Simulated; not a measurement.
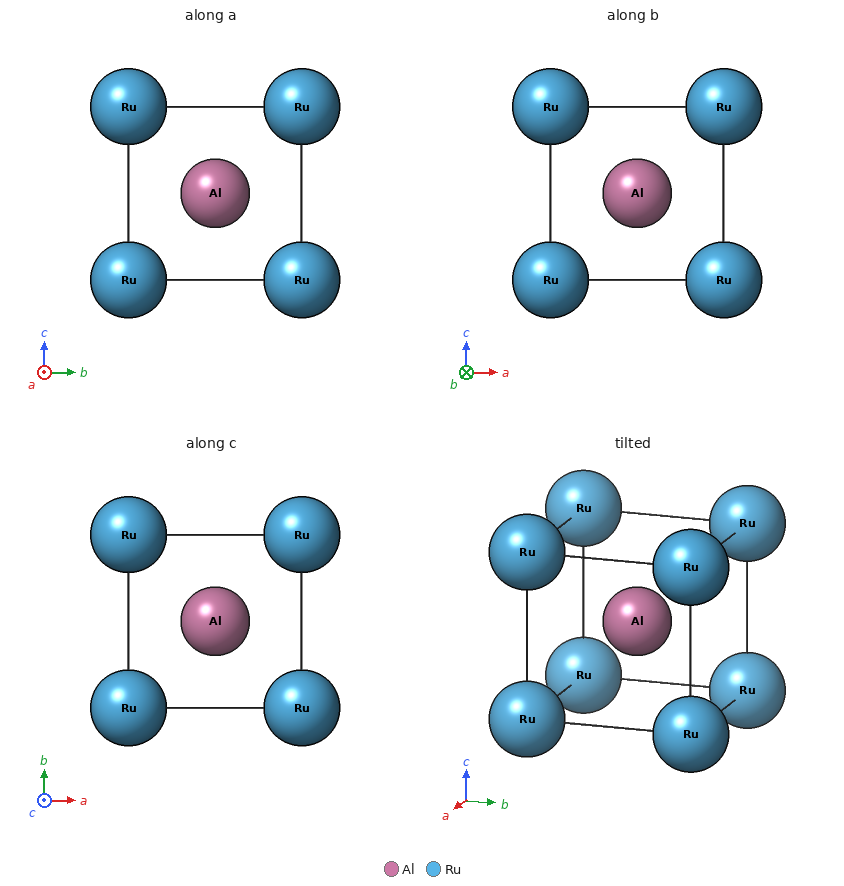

A spheres-only picture of a crystal structure, seen along the a axis, along the b axis, along the c axis and slightly off an axis. The frame is the conventional unit cell; atoms at its boundary are shown with their periodic copies.

Lattice parameters: a = 3.006 Å, b = 3.006 Å, c = 3.006 Å, α = 90.00°, β = 90.00°, γ = 90.00°. Put a along x and b in the xy plane.

### Write down what is shown as a POSCAR file.

```
Al Ru
1.0
     3.006    0.000    0.000
     0.000    3.006    0.000
     0.000    0.000    3.006
Al Ru
1 1
Direct
  0.5000 0.5000 0.5000
  0.0000 0.0000 0.0000
```

The structure comes from a structure type filled with these elements by a generator (whether the compound takes this form wasn't checked). What is shown is the relaxed result from DFT PBE, scalar-relativistic, plane waves, PAW.

Time and hardware: the PBE cell relaxation behind this (8 atoms in its input) took 3.5 min (wall time) on one thread of Arm Neoverse V1, with a peak memory of 0.5 GiB. The host was shared, so the time is rough. The program was a development build.
